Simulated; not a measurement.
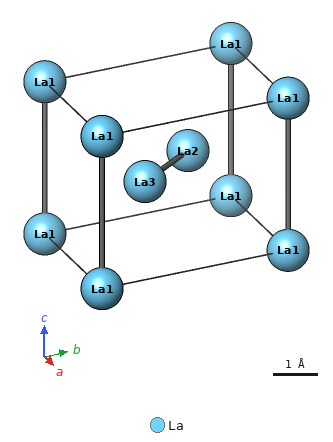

The input geometry of run 1 (ball-and-stick view of the cell of the calculation, seen slightly off an axis; atoms are numbered from 1 in the order of the input).

**Two runs on La**

System: La (P6/mmm, 3 atoms in the cell).
Method of run 1: DFT, RPBE, plane waves (420 eV) with PAW, scalar-relativistic, no spin polarisation.

Text and figures count atoms from 1; the logs count them from 0 in places.

## The input, run 1
```yaml
crystal:
  lattice:
    - [5.7956764534, 0.0, 0.0]
    - [-2.8978382267, 5.0192030408, 0.0]
    - [0.0, 0.0, 3.5542787099]
  atoms:
    - { symbol: La, position: [1.0, 0.0, 0.0] }
    - { symbol: La, position: [0.3333333333, 0.6666666667, 0.5] }
    - { symbol: La, position: [0.6666666667, 0.3333333333, 0.5] }
hamiltonian:
  xc: rpbe
  pseudopotentials:
    kind: paw
    paw:
      La: "pseudopotentials/La.paw"
basis:
  ecutwfc: 420
  fft_grid_basis: typed
kpoints:
  mp_grid: { grid: [7, 7, 10], shift: [0, 0, 0] }
magnetization:
  spin_polarized: false
scf:
  occupations: { method: fermi_dirac, width: 0.1 }
  lower_state_search: "off"
output:
  stress: true
```

Launched with:
```bash
dft run input.yaml --threads 2 --pin off --max-ram 5120MiB --backend cpu --events-out ev --progress --plain --runs-dir out
```

Hardware: 2 threads of Arm Neoverse V1, 24 GiB of memory available, shared host.

## Output, shortened to warnings, some set-up lines, iterations and results (run 1)
```
Basis set: ecut = 420 eV, 2027 PW (Γ)
Symmetry: 24 space group operations
k-points: 48 of 490
Initial density: superposition of atomic densities (neutral atoms: chi_scale 0, normalization atom), corrected by the library's trained network
[...]
SCF iter   1: F=—  HF=-18779.099632 eV  |F-HF|=—  |Δ(HF+E_count)|=         —  Δρ=3.73e-3  dr2=1.54e-2  ethr=1.77e-3  ⟨swp⟩=5.7  Hψ=5056  notcnv=0
SCF iter   2: F=—  HF=-18779.099696 eV  |F-HF|=—  |Δ(HF+E_count)|=   6.45e-5  Δρ=2.16e-3  dr2=3.57e-3  ethr=4.66e-5  ⟨swp⟩=2.9  Hψ=2351  notcnv=0
SCF iter   3: F=—  HF=-18779.101556 eV  |F-HF|=—  |Δ(HF+E_count)|=   1.86e-3  Δρ=5.06e-4  dr2=2.60e-4  ethr=1.08e-5  ⟨swp⟩=2.1  Hψ=1587  notcnv=0
SCF iter   4: F=—  HF=-18779.101678 eV  |F-HF|=—  |Δ(HF+E_count)|=   1.22e-4  Δρ=1.03e-4  dr2=1.10e-5  ethr=7.87e-7  ⟨swp⟩=2.1  Hψ=1429  notcnv=0
SCF iter   5: F=—  HF=-18779.101685 eV  |F-HF|=—  |Δ(HF+E_count)|=   6.71e-6  Δρ=2.47e-5  dr2=5.32e-7  ethr=3.34e-8  ⟨swp⟩=2.1  Hψ=1785  notcnv=0
SCF iter   6: F=-18779.101685 eV  HF=-18779.101685 eV  |F-HF|=1.40e-8  |Δ(HF+E_count)|=   4.30e-7  Δρ=4.21e-6  dr2=1.11e-8  ethr=3.03e-10  ⟨swp⟩=5.0  Hψ=4320  notcnv=0
SCF 1 converged in 6 iterations: F = -18779.101685 eV  dr2 = 1.11e-8
SCF converged after 6 iterations
Free energy (F): -18779.101685 eV
Harris-Foulkes:  -18779.101685 eV  (|F-HF|=1.40e-8)
Internal energy: -18778.954659 eV  (E = F + TS)
E sigma→0 (E₀):  -18779.028172 eV
Entropy (-TS):   -0.147026 eV (-49.009 meV/atom)
Fermi energy:    12.049761 eV
--- Per-component energies (eV) ---
  E_band       = -99.381132
  E_kinetic    = 584.055845
  E_local      = -931.798941  (includes V_loc(G=0)·N_el)
  E_nonlocal   = 282.000686
  E_hartree    = 298.757195
  E_xc         = -420.648314
  E_vxc        = -445.245973  (∫ρ·V_xc dr)
  E_paw        = -16275.504291  (= ΣΔE_a)
  E_vpaw       = -185.907024  (= ΣTr[D̂ρ^β])
  E_aug_tail   = -0.000000  (compensation charges beyond the density's cutoff)
  E_ewald      = -2315.648333
  E_core_change = -0.168506  (= ΣΔE_core)
  E_smearing   = -0.147026  (= −TS)
  E_closure    = 0.000000  (closes the sum)
  Σ components = -18779.101685   (vs F -18779.101685, Δ=0.00e0)
--- Stress (GPa, compression-positive) ---
        3.860250       0.000000       0.000000
        0.000000       3.860250       0.000000
        0.000000       0.000000       3.499697
  P = ⅓ Tr σ = 3.7401 GPa (37.401 kbar)
```

For run 2 the input was changed thus:
```diff
-    - [5.7956764534, 0.0, 0.0]
-    - [-2.8978382267, 5.0192030408, 0.0]
-    - [0.0, 0.0, 3.5542787099]
+    - [6.2808137668, 0.0, 0.0]
+    - [-3.1404068834, 5.4393442785, 0.0]
+    - [0.0, 0.0, 3.8517958743]
```

Predict how the results change.

With the same functional and potentials, run 2 lies 14.1 meV per atom lower. The pressure goes from 3.74 to −2.35 GPa. The volume per atom goes from 34.46 to 43.86 Å³. The SCF takes 7 iterations against 6. The plane waves at Γ go from 2027 to 2593. On the same kind of shared host run 2 took about 1.5 times as long.

## Output, shortened to warnings, some set-up lines, iterations and results (run 2)
```
Basis set: ecut = 420 eV, 2593 PW (Γ)
Symmetry: 24 space group operations
k-points: 48 of 490
Initial density: superposition of atomic densities (neutral atoms: chi_scale 0, normalization atom), corrected by the library's trained network
[...]
SCF iter   1: F=—  HF=-18779.134766 eV  |F-HF|=—  |Δ(HF+E_count)|=         —  Δρ=3.35e-3  dr2=9.48e-3  ethr=1.77e-3  ⟨swp⟩=7.2  Hψ=5494  notcnv=0
SCF iter   2: F=—  HF=-18779.139990 eV  |F-HF|=—  |Δ(HF+E_count)|=   5.22e-3  Δρ=2.07e-3  dr2=4.18e-3  ethr=2.87e-5  ⟨swp⟩=2.9  Hψ=2343  notcnv=0
SCF iter   3: F=—  HF=-18779.143962 eV  |F-HF|=—  |Δ(HF+E_count)|=   3.97e-3  Δρ=4.10e-4  dr2=2.40e-4  ethr=1.27e-5  ⟨swp⟩=2.5  Hψ=1938  notcnv=0
SCF iter   4: F=—  HF=-18779.144003 eV  |F-HF|=—  |Δ(HF+E_count)|=   4.09e-5  Δρ=1.21e-4  dr2=3.63e-5  ethr=7.28e-7  ⟨swp⟩=2.5  Hψ=1994  notcnv=0
SCF iter   5: F=—  HF=-18779.144006 eV  |F-HF|=—  |Δ(HF+E_count)|=   3.19e-6  Δρ=4.37e-5  dr2=2.35e-6  ethr=1.10e-7  ⟨swp⟩=2.0  Hψ=1306  notcnv=0
SCF iter   6: F=—  HF=-18779.144008 eV  |F-HF|=—  |Δ(HF+E_count)|=   1.94e-6  Δρ=1.33e-5  dr2=2.37e-7  ethr=7.11e-9  ⟨swp⟩=2.6  Hψ=1962  notcnv=0
SCF iter   7: F=-18779.144008 eV  HF=-18779.144008 eV  |F-HF|=7.20e-10  |Δ(HF+E_count)|=   1.70e-7  Δρ=2.96e-6  dr2=1.62e-8  ethr=3.03e-10  ⟨swp⟩=5.3  Hψ=4042  notcnv=0
SCF 1 converged in 7 iterations: F = -18779.144008 eV  dr2 = 1.62e-8
SCF converged after 7 iterations
Free energy (F): -18779.144008 eV
Harris-Foulkes:  -18779.144008 eV  (|F-HF|=7.20e-10)
Internal energy: -18778.946398 eV  (E = F + TS)
E sigma→0 (E₀):  -18779.045203 eV
Entropy (-TS):   -0.197610 eV (-65.870 meV/atom)
Fermi energy:    9.101028 eV
--- Per-component energies (eV) ---
  E_band       = -206.360852
  E_kinetic    = 570.808953
  E_local      = -1173.302690  (includes V_loc(G=0)·N_el)
  E_nonlocal   = 281.818786
  E_hartree    = 368.937593
  E_xc         = -414.804790
  E_vxc        = -436.985732  (∫ρ·V_xc dr)
  E_paw        = -16275.450763  (= ΣΔE_a)
  E_vpaw       = -186.572909  (= ΣTr[D̂ρ^β])
  E_aug_tail   = -0.000000  (compensation charges beyond the density's cutoff)
  E_ewald      = -2136.784980
  E_core_change = -0.168506  (= ΣΔE_core)
  E_smearing   = -0.197610  (= −TS)
  E_closure    = -0.000000  (closes the sum)
  Σ components = -18779.144008   (vs F -18779.144008, Δ=0.00e0)
--- Stress (GPa, compression-positive) ---
       -2.443790       0.000000       0.000000
        0.000000      -2.443790      -0.000000
        0.000000      -0.000000      -2.151085
  P = ⅓ Tr σ = -2.3462 GPa (-23.462 kbar)
```

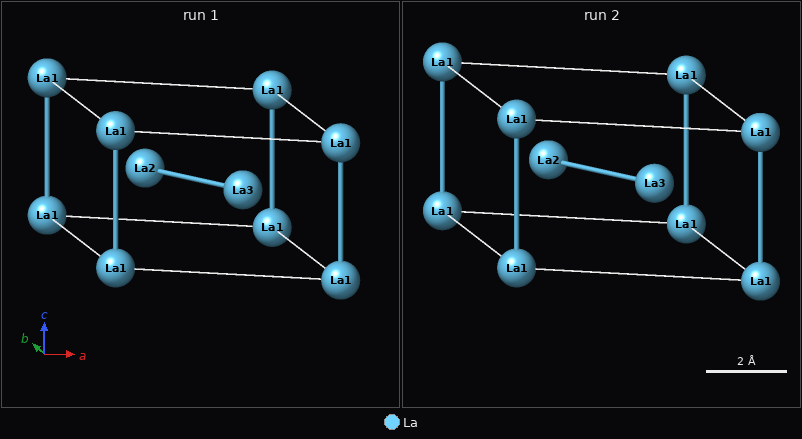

The two input geometries at one scale (ball-and-stick view of the cell of the calculation, seen slightly off an axis). The atoms keep their places relative to the cell (all moves are under 0.005 Å). The drawn cell changes as follows: a = b 5.796 → 6.281 Å (+8.4 %), c 3.554 → 3.852 Å (+8.4 %); the volume changes by +27.3 %. Among the contacts that change: La1–La1 3.554 → 3.852 Å, La2–La3 3.346 → 3.626 Å.

## The two runs side by side

```csv
quantity,run 1,run 2
outcome,converged,converged
free energy per atom (eV),−6259.7006,−6259.7147
"energy per atom, smearing taken to zero (eV)",−6259.6761,−6259.6817
pressure (GPa),3.74,−2.35
volume per atom (Å³),34.46,43.86
SCF iterations,6,7
irreducible k-points,48,48
plane waves at Γ,2027,2593
wall time (shared host),3.6 s,5.4 s
```
